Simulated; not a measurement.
Bi2Te3: band-structure calculation (part 2 of 2)

The same run, continued: Bi2Te3 (R-3m, 5 atoms in the cell); DFT, HSE06, plane waves, PAW, no spin polarisation; cutoff 420 eV, 4×4×4 k-mesh, fixed occupations. The structure was built on a prototype by a generator. The geometry comes from this level: r2scan-rvv10 (a point of a series of strains).

Geometry of the input (Å; fractional positions):
```
2.1957  1.2677  10.4535
-2.1957  1.2677  10.4535
0.0000  -2.5354  10.4535
Bi 0.3984  0.3984  0.3984
Bi 0.6016  0.6016  0.6016
Te 0.2136  0.2136  0.2136
Te 0.7864  0.7864  0.7864
Te 0.0000  0.0000  0.0000
```

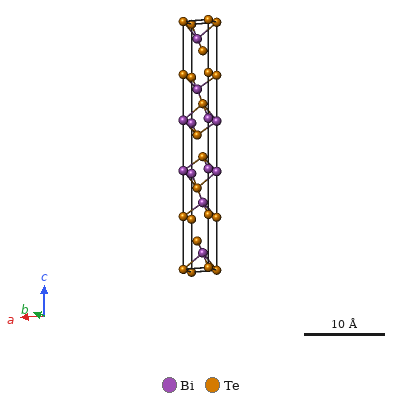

*The structure (ball-and-stick view of the cell 3 times as large as that of the calculation, set on its symmetry axes, seen at an oblique angle).*

## What the program printed, continued
```
SCF iter   1: F=—  HF=-45754.871537 eV  |F-HF|=—  |Δ(HF+E_count)|=         —  Δρ=4.21e-3  dr2=3.81e-2  ethr=2.74e-8  ⟨swp⟩=10.5  Hψ=3630  notcnv=0
preconditioner: auto → none  [insulator: Δε(μ)=0.821 eV  Ē_g=8.552 eV  n_scr=42 (ndim 8)  ℏωp=14.9 eV  f_vac=0.024]
SCF iter   2: F=—  HF=-45754.869912 eV  |F-HF|=—  |Δ(HF+E_count)|=   1.63e-3  Δρ=2.25e-3  dr2=6.16e-2  ethr=2.74e-8  ⟨swp⟩=7.4  Hψ=3011  notcnv=0
SCF iter   3: F=—  HF=-45754.867320 eV  |F-HF|=—  |Δ(HF+E_count)|=   2.59e-3  Δρ=1.88e-3  dr2=4.44e-2  ethr=2.74e-8  ⟨swp⟩=6.8  Hψ=2887  notcnv=0
SCF iter   4: F=—  HF=-45754.862664 eV  |F-HF|=—  |Δ(HF+E_count)|=   4.66e-3  Δρ=9.36e-4  dr2=7.47e-3  ethr=2.74e-8  ⟨swp⟩=6.2  Hψ=2548  notcnv=0
SCF iter   5: F=—  HF=-45754.876089 eV  |F-HF|=—  |Δ(HF+E_count)|=   1.34e-2  Δρ=8.86e-4  dr2=2.86e-3  ethr=2.74e-8  ⟨swp⟩=6.2  Hψ=2688  notcnv=0  defer=2
SCF iter   6: F=—  HF=-45754.875601 eV  |F-HF|=—  |Δ(HF+E_count)|=   4.87e-4  Δρ=2.42e-4  dr2=2.41e-4  ethr=2.74e-8  ⟨swp⟩=4.9  Hψ=2061  notcnv=0
SCF iter   7: F=—  HF=-45754.876039 eV  |F-HF|=—  |Δ(HF+E_count)|=   4.38e-4  Δρ=1.40e-4  dr2=1.59e-4  ethr=2.74e-8  ⟨swp⟩=4.7  Hψ=2024  notcnv=0
SCF iter   8: F=—  HF=-45754.876016 eV  |F-HF|=—  |Δ(HF+E_count)|=   2.31e-5  Δρ=2.43e-5  dr2=7.07e-6  ethr=2.74e-8  ⟨swp⟩=4.0  Hψ=1500  notcnv=0
SCF iter   9: F=—  HF=-45754.876037 eV  |F-HF|=—  |Δ(HF+E_count)|=   2.08e-5  Δρ=3.16e-5  dr2=1.51e-5  ethr=4.16e-9  ⟨swp⟩=4.5  Hψ=1674  notcnv=0
SCF iter  10: F=-45754.876035 eV  HF=-45754.876035 eV  |F-HF|=5.74e-8  |Δ(HF+E_count)|=   1.94e-6  Δρ=3.18e-6  dr2=4.02e-7  ethr=4.16e-9  ⟨swp⟩=4.0  Hψ=1402  notcnv=0
SCF 2 stopped early in 10 iterations: F = -45754.876035 eV  dr2 = 4.02e-7
  Residual-converged pass: ⟨swp⟩=4.0  Hψ=1906  notcnv=0  max |occ|·‖R‖ = 6.2e-6 eV (tolerance 6.7e-6 eV)  dr2=3.92e-7  dr2_onsite=1.37e-9  max |Δocc| = 0.0e0
hybrid outer 1: dexx = +1.625e-2 eV, tail = 1.59e-4 eV
Exchange kernel: α = 0.2500, screened, ω = 0.2079 Å⁻¹, Wigner–Seitz truncation, v(0) = 1041.6627 eV·Å³, q-mesh 4×4×4, nearest image of the exchange supercell L = 17.57 Å, pair-density grid 27×72×27, without the augmentation charges, whose exchange is taken in its separable form by FFT convolution over the k-point mesh (the finest that the files' search goes to), smooth part of the exact exchange by density-matrix convolution in up to 5.33 GiB of GPU memory as planned if the GPU has room (build and FFT work areas not counted)
Frozen-core exchange: fock
SCF iter   1: F=—  HF=-45754.875722 eV  |F-HF|=—  |Δ(HF+E_count)|=         —  Δρ=2.86e-5  dr2=1.70e-6  ethr=1.02e-6  ⟨swp⟩=2.2  Hψ=1263  notcnv=0
preconditioner: auto → none  [insulator: Δε(μ)=0.836 eV  Ē_g=8.549 eV  n_scr=42 (ndim 8)  ℏωp=14.9 eV  f_vac=0.024]
SCF iter   2: F=—  HF=-45754.875723 eV  |F-HF|=—  |Δ(HF+E_count)|=   1.76e-6  Δρ=1.54e-5  dr2=3.43e-7  ethr=1.99e-9  ⟨swp⟩=4.7  Hψ=2098  notcnv=0
SCF iter   3: F=—  HF=-45754.875723 eV  |F-HF|=—  |Δ(HF+E_count)|=   4.62e-8  Δρ=6.91e-6  dr2=4.49e-8  ethr=3.75e-10  ⟨swp⟩=2.4  Hψ=1267  notcnv=0
SCF iter   4: F=—  HF=-45754.875723 eV  |F-HF|=—  |Δ(HF+E_count)|=   1.33e-7  Δρ=2.17e-6  dr2=2.64e-8  ethr=3.84e-11  ⟨swp⟩=4.8  Hψ=1842  notcnv=0  defer=2
SCF iter   5: F=-45754.875723 eV  HF=-45754.875723 eV  |F-HF|=1.09e-10  |Δ(HF+E_count)|=   4.98e-9  Δρ=3.10e-7  dr2=5.88e-10  ethr=3.22e-11  ⟨swp⟩=3.1  Hψ=1378  notcnv=0
SCF 3 converged in 5 iterations: F = -45754.875723 eV  dr2 = 5.88e-10
  Residual-converged pass: ⟨swp⟩=4.0  Hψ=1864  notcnv=0  max |occ|·‖R‖ = 6.9e-7 eV (tolerance 7.0e-7 eV)  dr2=5.68e-10  dr2_onsite=1.74e-11  max |Δocc| = 0.0e0
hybrid outer 2: dexx = +1.203e-6 eV, tail = 1.89e-8 eV, Δε = 2.50e-3 eV (about 5.62e-5 eV left of the loop's levels), ΔF = 7.06e-3 eV/Å (tail 7.50e-4)
NSCF: frozen V_eff on 8 k-points
hybrid SCF converged: 2 outer / 15 inner (+5 warm-up), last move |dexx| = 1.20e-6 eV, tail = 1.89e-8 eV
Stability not checked: this state was not tested for a lower state beside it, because the functional holds exact exchange (a hybrid, or Hartree-Fock), whose exchange loop this test does not read (fock_operator; see scf.lower_state_search)
Free energy (F): -45754.875723 eV
Frozen-core exchange: fock
Harris-Foulkes:  -45754.875723 eV  (|F-HF|=1.09e-10)
Internal energy: -45754.875723 eV  (E = F + TS)
E sigma→0 (E₀):  -45754.875723 eV
Fermi energy:    8.439397 eV
--- Per-component energies (eV) ---
  E_band       = -1177.685556
  E_kinetic    = 1139.495659
  E_local      = -7143.135408  (includes V_loc(G=0)·N_el)
  E_nonlocal   = 191.049845
  E_hartree    = 3552.327912
  E_xc         = -543.803461
  E_vxc        = -481.877047  (∫ρ·V_xc dr)
  E_exx        = -205.017988  (= α·E_x^exact, valence–valence)
  E_paw        = -35262.610629  (= ΣΔE_a)
  E_vpaw       = -1577.836954  (= ΣTr[D̂ρ^β])
  E_aug_tail   = -0.001436  (compensation charges beyond the density's cutoff)
  E_ewald      = -7482.940992
  E_core_change = -0.239225  (= ΣΔE_core)
  E_smearing   = -0.000000  (= −TS)
  E_closure    = -0.000002  (closes the sum)
  Σ components = -45754.875723   (vs F -45754.875723, Δ=-7.28e-12)
--- Forces (eV/Å), atoms counted from 1 ---
  atom   1  Bi    -0.00000000     0.00000000     0.06468721
  atom   2  Bi     0.00000000    -0.00000000    -0.06468721
  atom   3  Te     0.00000000     0.00000000     0.17857865
  atom   4  Te     0.00000000    -0.00000000    -0.17857865
  atom   5  Te     0.00000000     0.00000000     0.00000000
  max |Σ_I F_I| component: 2.78e-17 eV/Å
--- Stress (GPa, compression-positive) ---
        0.011885       0.000000       0.000000
        0.000000       0.011885      -0.000000
        0.000000      -0.000000      -0.138479
  P = ⅓ Tr σ = -0.0382 GPa (-0.382 kbar)
--- Band table (eV; the first three rows and the last of 13) ---
  k-point 0: bands = ["-30.5835", "-30.5835", "-30.5823", "-30.5823", "-30.5705", "-30.5705", "-30.5689", "-30.5689", "-30.5628", "-30.5625", "-30.3949", "-30.3870", "-30.3870", "-30.3435", "-30.3435", "-16.7443", "-16.7443", "-16.7420", "-16.7420", "-16.7231", "-16.7219", "-16.7205", "-16.7205", "-16.7191", "-16.7191", "-6.0282", "-5.3301", "-3.7982", "-1.1577", "-0.3693", "6.1951", "6.3451", "6.6190", "6.6190", "6.7489", "6.7489", "7.5467", "7.5467", "8.4394", "9.2749", "9.6948", "9.6948", "10.9220", "11.1136"]
  k-point 1: bands = ["-30.5833", "-30.5829", "-30.5824", "-30.5815", "-30.5707", "-30.5707", "-30.5691", "-30.5686", "-30.5624", "-30.5620", "-30.3945", "-30.3872", "-30.3870", "-30.3435", "-30.3429", "-16.7511", "-16.7483", "-16.7413", "-16.7388", "-16.7234", "-16.7216", "-16.7184", "-16.7175", "-16.7166", "-16.7162", "-5.4272", "-4.8092", "-3.4291", "-1.6790", "-1.0190", "4.2163", "4.7290", "5.1475", "5.5494", "6.1362", "6.5647", "7.4611", "7.4767", "7.8857", "9.9356", "10.5087", "10.5196", "11.5759", "11.6766"]
  k-point 2: bands = ["-30.5831", "-30.5824", "-30.5823", "-30.5808", "-30.5710", "-30.5710", "-30.5694", "-30.5684", "-30.5618", "-30.5617", "-30.3942", "-30.3874", "-30.3871", "-30.3434", "-30.3422", "-16.7582", "-16.7550", "-16.7401", "-16.7367", "-16.7255", "-16.7236", "-16.7137", "-16.7127", "-16.7118", "-16.7117", "-4.0238", "-3.9974", "-3.5154", "-2.5543", "-2.1357", "2.8375", "4.8293", "4.8307", "5.0238", "5.2826", "5.4714", "6.2117", "7.4356", "7.8408", "9.5951", "10.2469", "11.6488", "11.8680", "12.3659"]
  k-point 12: bands = ["-30.5835", "-30.5835", "-30.5823", "-30.5823", "-30.5705", "-30.5705", "-30.5689", "-30.5689", "-30.5629", "-30.5625", "-30.3949", "-30.3870", "-30.3870", "-30.3435", "-30.3435", "-16.7443", "-16.7443", "-16.7420", "-16.7420", "-16.7231", "-16.7220", "-16.7205", "-16.7205", "-16.7191", "-16.7191", "-5.9298", "-5.5387", "-3.4667", "-1.8104", "0.1510", "5.5582", "6.5408", "6.5408", "6.9342", "6.9342", "7.0301", "7.3745", "7.3745", "8.1253", "9.5867", "10.0220", "10.0220", "10.7603", "10.7694"]
```

## File rho_z.tsv
```
# z_ang	rho[e/angstrom^3]
# format = dft-planar-average/11
# lattice	2.195725606	1.267702770	10.453544088
# lattice	-2.195725606	1.267702770	10.453544088
# lattice	0.000000000	-2.535405540	10.453544088
# sites	5
# site	83	0.000000000	0.000000000	12.492859039
# site	83	0.000000000	0.000000000	18.867773225
# site	52	0.000000000	0.000000000	6.698419396
# site	52	0.000000000	0.000000000	24.662212869
# site	52	0.000000000	0.000000000	0.000000000
0.000000	4.601039e-1
0.358554	4.512838e-1
0.717108	4.333335e-1
1.075662	4.231391e-1
1.434216	4.304625e-1
1.792770	4.526384e-1
2.151324	4.788611e-1
2.509878	4.945854e-1
2.868432	4.899279e-1
3.226986	4.683955e-1
3.585540	4.420944e-1
3.944094	4.224909e-1
4.302648	4.164705e-1
4.661202	4.219195e-1
5.019756	4.295754e-1
5.378310	4.326495e-1
5.736864	4.295754e-1
6.095418	4.219195e-1
6.453972	4.164705e-1
6.812526	4.224909e-1
7.171080	4.420944e-1
7.529634	4.683955e-1
7.888188	4.899279e-1
8.246742	4.945854e-1
8.605296	4.788611e-1
8.963850	4.526384e-1
9.322404	4.304625e-1
9.680958	4.231391e-1
10.039512	4.333335e-1
10.398066	4.512838e-1
```

## File v_z.tsv
```
# z_ang	v_es[eV]	v_tot[eV]
# format = dft-planar-average/11
# xc	hse06
# density_cutoff_ev	1680
# datasets	Bi=:simpson_from_first_knot:soft:fock:shift=0	Te=:simpson_from_first_knot:soft:fock:shift=0
# lattice	2.195725606	1.267702770	10.453544088
# lattice	-2.195725606	1.267702770	10.453544088
# lattice	0.000000000	-2.535405540	10.453544088
# sites	5
# site	83	0.000000000	0.000000000	12.492859039
# site	83	0.000000000	0.000000000	18.867773225
# site	52	0.000000000	0.000000000	6.698419396
# site	52	0.000000000	0.000000000	24.662212869
# site	52	0.000000000	0.000000000	0.000000000
0.000000	8.690768e0	1.113305e0
0.358554	8.675075e0	1.093874e0
0.717108	8.611721e0	1.021611e0
1.075662	8.502733e0	9.043654e-1
1.434216	8.404678e0	8.021793e-1
1.792770	8.304603e0	6.977689e-1
2.151324	8.080182e0	4.607211e-1
2.509878	7.612912e0	-2.587022e-2
2.868432	6.876735e0	-7.771164e-1
3.226986	5.949569e0	-1.712721e0
3.585540	5.014048e0	-2.654832e0
3.944094	4.248894e0	-3.429600e0
4.302648	3.703660e0	-3.992724e0
4.661202	3.361669e0	-4.355685e0
5.019756	3.205267e0	-4.525286e0
5.378310	3.173404e0	-4.560890e0
5.736864	3.205267e0	-4.525286e0
6.095418	3.361669e0	-4.355685e0
6.453972	3.703660e0	-3.992724e0
6.812526	4.248894e0	-3.429600e0
7.171080	5.014048e0	-2.654832e0
7.529634	5.949569e0	-1.712721e0
7.888188	6.876735e0	-7.771164e-1
8.246742	7.612912e0	-2.587022e-2
8.605296	8.080182e0	4.607211e-1
8.963850	8.304603e0	6.977689e-1
9.322404	8.404678e0	8.021793e-1
9.680958	8.502733e0	9.043654e-1
10.039512	8.611721e0	1.021611e0
10.398066	8.675075e0	1.093874e0
```

## Summary

| quantity | value |
| --- | --- |
| outcome | converged |
| space group (tolerance 0.01 Å) | R-3m (166) |
| electrons treated | 78 |
| free energy | −45754.8757 eV |
| Fermi energy | 8.439 eV |
| gap on the k-point mesh | 0.84 eV |
| pressure | −0.04 GPa |
| largest force (length of the vector) | 0.179 eV/Å |
| hardware | 1 × NVIDIA H100 80GB HBM3, 2 threads of AMD EPYC (Zen 3), 288 GiB of memory available, shared host |
| wall time | 51 s (CPU time 90 s) |
| peak memory | 3.7 GiB |

## Notes

Warnings of the run: the exchange loop's threshold is looser than advised for the stress; the SCF threshold is looser than advised for the printed stress. Spin–orbit coupling is left out, which matters for Bi.
